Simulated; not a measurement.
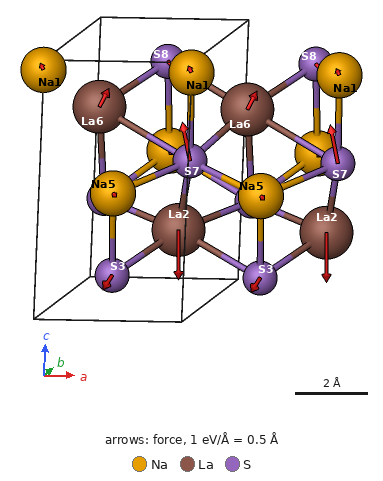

Starting geometry of a crystal of NaLaS2 (a generated structure, set up in P1) with the computed forces as red arrows. The picture is a ball-and-stick view of the cell of the calculation, reduced to other axes, repeated 2 × 1 × 1 with one cell outlined, seen slightly off an axis. Lengths and directions refer to the drawn axes.

Case: shaken.

The calculation used DFT, PBEsol, plane waves, PAW. Settings: plane-wave cutoff 420 eV; k-point mesh 6 × 4 × 6; occupations fermi dirac; smearing width 0.05 eV; no spin polarisation; cell and atoms relaxed; force threshold 0.01 eV/Å; at most 120 steps.

Is this structure relaxed? If not, where do the atoms go?

It isn't relaxed: the largest force vector, on a La atom, is 2.96 eV/Å. The final displacements follow the starting forces only in part (cosine between the two patterns 0.75). After 5 accepted moves (6 points after the start) the energy has fallen by 151 meV per atom. Largest force component: 2.5 eV/Å at the start, 0.002 eV/Å at the end. The pressure goes from −0.01 to 0.00 GPa. The SCF was repeated once at an unchanged geometry on a basis and grid sized afresh for the cell, which shifted the energy by less than 0.05 meV per atom at most. An S atom moves most relative to the cell: 0.33 Å roughly along [3 0 −1]. Largest moves by element: S 0.33 Å, La 0.25 Å, Na 0.19 Å. The volume changes by −0.6 %, with a 4.179 → 4.188 Å (+0.2 %), b 6.958 → 6.964 Å (+0.1 %), c 7.310 → 7.253 Å (−0.8 %), α 79.7° → 80.0°, β 88.7° → 90.0°, γ 72.8° → 72.5°. Some distances before and after: La–S 3.310 → 2.865 Å, Na–S 2.653 → 2.973 Å, La–S 2.545 → 2.864 Å, Na–S 2.685 → 2.972 Å. Bond angles that change, for instance: S–La–S 101.2° → 86.1°, S–La–S 165.4° → 180.0°, S–La–S 80.4° → 93.9°. The space group (tolerance 0.01 Å) goes from P1 (No. 1) to R-3m (No. 166).

The PBEsol relaxation behind this (8 atoms in its input) took 3.8 min on 2 threads of Intel Xeon at 2.7 GHz, with a peak memory of 0.78 GiB. Command: `dft run input.yaml --threads 2 --pin off --max-ram 2211MiB --backend cpu --events-out ev --progress --plain --runs-dir out`. The host was shared with other jobs. The program was a development build.
